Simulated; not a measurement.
System: KBr, space group Pm-3m, 2 atoms in the cell.

Space group Pm-3m (No. 221). a = 3.841 Å, b = 3.841 Å, c = 3.841 Å, α = 90.00°, β = 90.00°, γ = 90.00°
```csv
atom,site,symmetry,x,y,z
K,1a,m-3m,0.0000,0.0000,0.0000
Br,1b,m-3m,0.5000,0.5000,0.5000
```

DFT LDA, scalar-relativistic, plane waves, PAW, no spin polarisation, 6×6×6 k mesh, 420 eV cutoff, Gaussian smearing of 0.01 eV.

What does the optical spectrum look like?

The smallest direct gap is 4.31 eV; Im ε reaches a twentieth of its peak at about 4.6 eV. The most prominent peaks of Im ε lie at 7.1 eV (7.6), 8.3 eV (5.6), 9.7 eV (6.1) and 13.4 eV (2.1). All three diagonal components agree, so the response is isotropic. It doesn't absorb visible light: direct transitions start above 3.2 eV, in the ultraviolet.

Independent particles: no excitons or local fields. Re ε holds only the bands summed; completed, the static electronic values are 3.49.

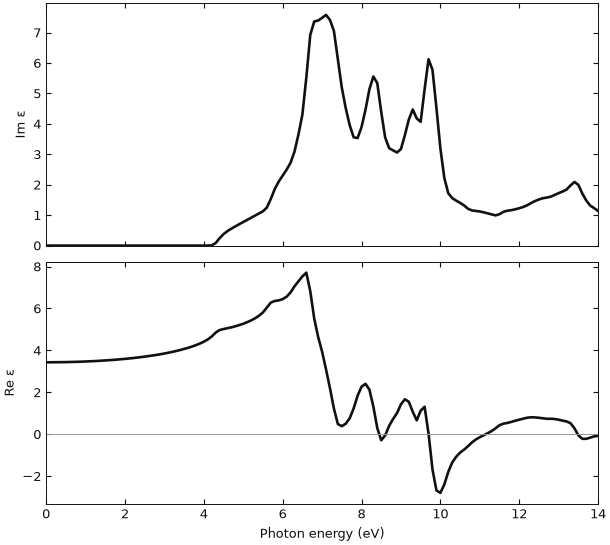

Imaginary and real parts of the dielectric function from interband transitions, 10×10×10 mesh, 0.1 eV broadening.

The LDA single point behind this (2 atoms in its input) took 38 s on one thread of Intel Xeon at 2.5 GHz (Skylake/Cascade Lake), with a peak memory of 0.58 GiB. Command: `dft run input.yaml --threads 1 --pin off --max-ram 2560MiB --backend cpu --events-out ev --progress --plain --runs-dir out`. The host was shared with other jobs. The program was a development build.
